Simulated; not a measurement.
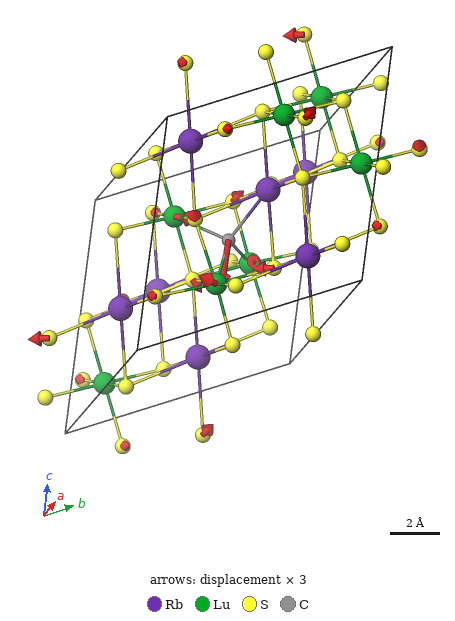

A relaxation of a defect cell of composition Rb7Lu7CS14. The starting structure is drawn; red arrows show the displacements, 3 times their true length.

A ball-and-stick model of the cell of the calculation (origin shifted), seen from a free direction.

These are results of an electronic-structure code, DFT PBEsol, scalar-relativistic, plane waves, PAW, not measurements.

Input file:
```yaml
crystal:
  lattice:
    - [-1.9661745877, -5.6758571358, 7.5452342151]
    - [5.8985237631, 1.1351714291, 7.5452342137]
    - [-3.9323491754, 4.5406857116, 7.5452342129]
  atoms:
    - { symbol: Rb, position: [0.5, 0.5, 0.5] }
    - { symbol: Rb, position: [0.0714285714, 0.7857142857, 0.6428571429] }
    - { symbol: Rb, position: [0.7857142857, 0.6428571429, 0.0714285714] }
    - { symbol: Rb, position: [0.3571428571, 0.9285714286, 0.2142857143] }
    - { symbol: Rb, position: [0.6428571429, 0.0714285714, 0.7857142857] }
    - { symbol: Rb, position: [0.2142857143, 0.3571428571, 0.9285714286] }
    - { symbol: Rb, position: [0.9285714286, 0.2142857143, 0.3571428571] }
    - { symbol: Lu, position: [0.0, 1.0, 0.0] }
    - { symbol: Lu, position: [0.569368863, 0.2962623458, 0.1335465276] }
    - { symbol: Lu, position: [0.2808792971, 0.1452435277, 0.5705223313] }
    - { symbol: Lu, position: [0.8571428571, 0.4285714286, 0.7142857143] }
    - { symbol: Lu, position: [0.1437900655, 0.562514454, 0.2928901078] }
    - { symbol: Lu, position: [0.7142857143, 0.8571428571, 0.4285714286] }
    - { symbol: Lu, position: [0.4285714286, 0.7142857143, 0.8571428571] }
    - { symbol: S, position: [0.2772211553, 0.2674620139, 0.2645856344] }
    - { symbol: S, position: [0.8411724192, 0.5554581335, 0.4126009907] }
    - { symbol: S, position: [0.5554581335, 0.4126009907, 0.8411724192] }
    - { symbol: S, position: [0.126886705, 0.6983152764, 0.9840295621] }
    - { symbol: S, position: [0.4126009907, 0.8411724192, 0.5554581335] }
    - { symbol: S, position: [0.9840295621, 0.126886705, 0.6983152764] }
    - { symbol: S, position: [0.6983152764, 0.9840295621, 0.126886705] }
    - { symbol: S, position: [0.7302561522, 0.7302561522, 0.7302561522] }
    - { symbol: S, position: [0.3016847236, 0.0159704379, 0.873113295] }
    - { symbol: S, position: [0.0159704379, 0.873113295, 0.3016847236] }
    - { symbol: S, position: [0.5906932181, 0.1529958035, 0.4457581149] }
    - { symbol: S, position: [0.873113295, 0.3016847236, 0.0159704379] }
    - { symbol: S, position: [0.440734358, 0.5917399455, 0.1589440796] }
    - { symbol: S, position: [0.1555560533, 0.4432527574, 0.5904135929] }
    - { symbol: C, position: [0.3815833456, 0.3812396728, 0.3620668292] }
  host:
    lattice:
      - [1.9661745877, 1.1351714291, 7.5452342137]
      - [-1.9661745877, 1.1351714291, 7.5452342137]
      - [0.0, -2.2703428533, 7.5452342144]
    atoms:
      - { symbol: Rb, position: [0.5, 0.5, 0.5] }
      - { symbol: Lu, position: [0.0, 0.0, 0.0] }
      - { symbol: S, position: [0.2697438478, 0.2697438478, 0.2697438478] }
      - { symbol: S, position: [0.7302561522, 0.7302561522, 0.7302561522] }
basis:
  ecutwfc: 420
  xc_grid: 2
kpoints:
  mp_grid: { grid: [2, 2, 2], shift: [0.5, 0.5, 0.5] }
hamiltonian:
  xc: pbesol
scf:
  occupations: { method: gaussian, width: 0.02 }
output:
  forces: true
  stress: false
  eigenvalues: true
  charged_corrections: { defect_position: [0.375, 0.375, 0.375] }
  write_density: true
  write_potential: true
  elf: true
  volumetric_format: npy
relax:
  adjacent_minimum: "off"
  f_tol: 0.03
  max_steps: 40
```

Command:
```bash
dft run input.yaml --threads 8 --pin off --max-ram 14336MiB --backend cpu --events-out ev --progress --plain --runs-dir out
```

Atoms of which element are displaced furthest, and by how much?

Answer. Carbon: up to 0.69 Å, against 0.38 Å for lutetium.

What happened in the run?

Answer. The largest move is that of C29, 0.69 Å along [−1 0 −3]. By element the largest moves are C 0.69 Å, Lu 0.38 Å, S 0.31 Å, Rb 0.13 Å. The cell doesn't change. Near-neighbour distances that change, for instance: Rb1–C29 2.833 → 3.453 Å, S25–C29 2.393 → 3.012 Å, S28–C29 2.441 → 3.010 Å, S15–C29 2.383 → 1.855 Å. Bond angles that change, for instance: Lu9–C29–Lu12 108.1° → 146.4°, Lu9–S27–Lu12 92.8° → 108.4°, Lu9–S15–Lu10 97.4° → 84.1°. The energy falls by 2.511 eV per cell of the calculation in 9 accepted moves (11 points after the start). The largest force component goes from 2.7 to 0.0066 eV/Å. 2 steps only repeated the SCF at the same geometry.

Cost: the PBEsol relaxation behind this (29 atoms in its input) needed 4.6 min of wall time on 8 threads of Arm Neoverse V1, with a peak memory of 2.8 GiB. The machine was shared, so the time is rough. The program was a development build.
